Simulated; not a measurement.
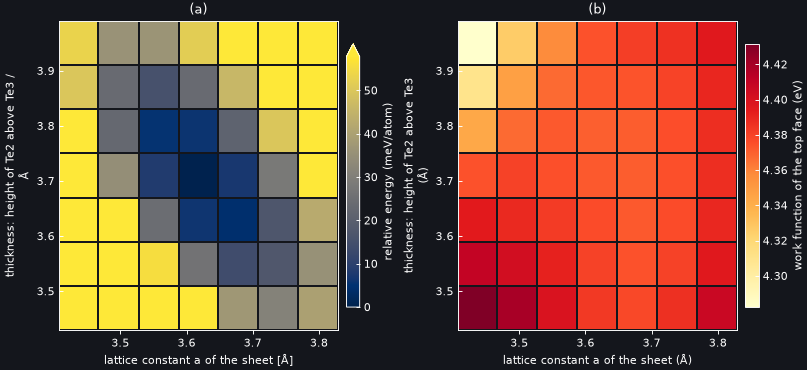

A two-dimensional sheet of TaTe₂ of the 1T type (3 atoms in the cell). The lattice constant and the thickness of a sheet are varied, nothing relaxed. Coordinates scanned: (1) lattice constant a of the sheet (both vectors scaled alike); (2) thickness: height of Te2 above Te3, all heights scaled alike. The scan uses a 7 × 7 grid. Points are written as (first, second). Energies: meV/atom, counted from the lowest grid point. The calculation used DFT PBE+D3(BJ), scalar-relativistic, plane waves, PAW. Settings: cutoff 420 eV, k-mesh 15×15×1, gaussian smearing 0.1 eV, no spin polarisation.

Panel (a) is the energy; panel (b) is the computed work function of the top face, in eV.

The picture shows one coloured cell a grid point, one colour for all values above the top of the scale.

**How does the work function of the top face vary over the map, and what is it at the lowest grid point?**

It runs from 4.28 eV at (3.437 Å, 3.951 Å) to 4.43 eV at (3.437 Å, 3.469 Å). At the lowest grid point, (3.618 Å, 3.710 Å), it is 4.37 eV.

Timing: the run behind this (3 atoms in its input) took 11 min on one thread of Arm Neoverse V2. Launch command: `dft run input.yaml --threads 1 --pin off --max-ram 3072MiB --backend cpu --events-out ev --progress --plain --runs-dir out`. The host was shared, and the program was a development build.
